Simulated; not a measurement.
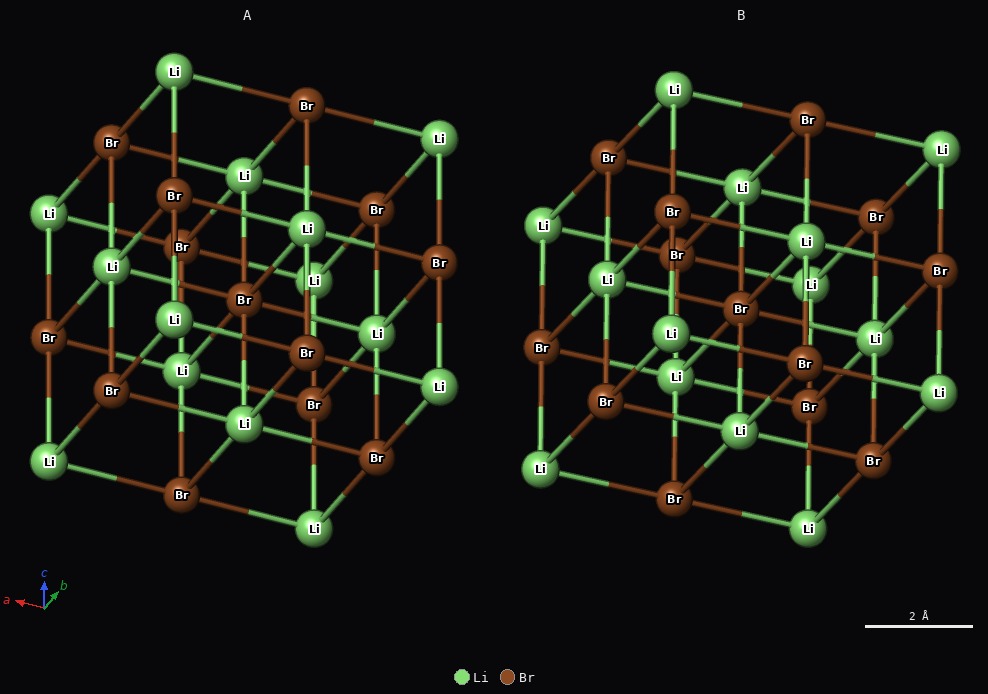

Two geometries of solid LiBr (a generated structure, set up in Fm-3m): one is the relaxed structure, the other was perturbed away from it. Style: ball-and-stick. Shown: the conventional cell (4 times the calculation's cell), from a free direction. Lengths and directions refer to the drawn axes.

All numbers below come from DFT, PBE, PAW with the program's default frozen-core files, scalar-relativistic. (plane-wave cutoff 420 eV; k-point mesh 12 × 12 × 12; occupations fermi dirac; smearing width 0.08 eV; no spin polarisation)

Which one is perturbed?

Structure B is the perturbed one. The cell is strained by −4.0 % along [1 1 1] and +2.0 % across it (volume −0.1 %), the atoms keeping their fractional coordinates. No relaxation follows. It costs 5.9 meV per atom. The pressure goes from 0.0 to 0.1 GPa. The principal stresses (compression positive) are 1.5 GPa along [1 1 1] and −0.6 GPa across it. All forces vanish by symmetry. The space group (tolerance 0.01 Å) goes from Fm-3m (No. 225) to R-3m (No. 166).

Of two timed runs behind this (inputs of 2 atoms), the shorter took 4.1 s of wall time and the longer 8 s, on one thread (processor not recorded). The program was a development build.
